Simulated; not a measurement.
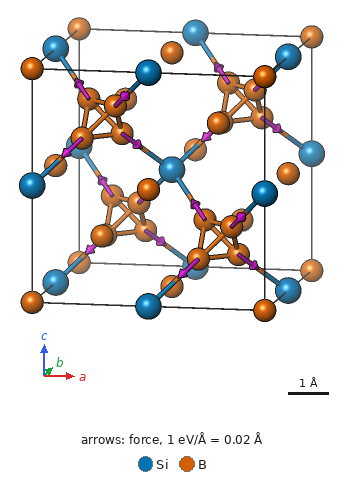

Starting geometry of solid SiB₆ (a generated structure, set up in F-43m) (coarse preliminary run) with the computed forces as purple arrows. The picture is a ball-and-stick view of the conventional cell (4 times the calculation's cell), seen slightly off an axis. Lengths and directions refer to the drawn axes.

The calculation used DFT PBE, scalar-relativistic, plane waves, PAW.

Input
```yaml
crystal:
  lattice:
    - [0.0, 3.0086861, 3.0086861]
    - [3.0086861, 0.0, 3.0086861]
    - [3.0086861, 3.0086861, 0.0]
  atoms:
    - { symbol: Si, position: [0.5, 0.5, 0.5] }
    - { symbol: B, position: [0.75, 0.75, 0.75] }
    - { symbol: B, position: [0.32161728, 0.32161728, 0.32161728] }
    - { symbol: B, position: [0.32161728, 0.32161728, 0.03514816] }
    - { symbol: B, position: [0.32161728, 0.03514816, 0.32161728] }
    - { symbol: B, position: [0.03514816, 0.32161728, 0.32161728] }
    - { symbol: B, position: [0.0, 0.0, 0.0] }
basis:
  ecutwfc: 420
kpoints:
  mp_grid: { grid: [6, 6, 6] }
hamiltonian:
  xc: pbe
scf:
  occupations: { method: gaussian, width: 0.1 }
  lower_state_search: "off"
output:
  forces: true
  stress: true
  eigenvalues: true
relax:
  adjacent_minimum: "off"
  f_tol: 0.04
  max_steps: 70
  cell: { stress_tol: 0.4 }
```

Command:
```bash
dft run input.yaml --threads 1 --pin off --max-ram 2560MiB --backend cpu --events-out ev --progress --plain --runs-dir out
```

**Is this structure relaxed? If not, where do the atoms go?**

It isn't relaxed: the largest force vector, on B atoms, is 39.33 eV/Å. The atoms end up moving mostly along the starting forces (cosine between the two patterns 1.00). The largest moves relative to the cell, 0.19 Å, are those of B3, B4, B5 and B6. B6 goes along [1 1 −1]. Si stays in place. The volume changes by +51.6 %, with a = b = c 6.017 → 6.913 Å (+14.9 %). Some distances before and after: B3–B4 1.219 → 1.703 Å, Si1–B2 2.606 → 2.993 Å, Si1–B3 1.859 → 1.950 Å. The space group stays F-43m (No. 216). The energy falls by 2586 meV per atom in 6 accepted moves (8 points after the start). The largest force component goes from 23 to 0.0086 eV/Å. Pressure: 150.04 GPa at the start and 0.02 GPa at the end. The SCF was repeated twice at an unchanged geometry on a basis and grid sized afresh for the cell, which shifted the energy by 19.8 meV per atom at most.

Time and hardware: the PBE cell relaxation behind this (7 atoms in its input) took 16 s of wall time on one thread of Arm Neoverse V2, with a peak memory of 0.31 GiB. The host was shared, so the time is rough. The program was a development build.
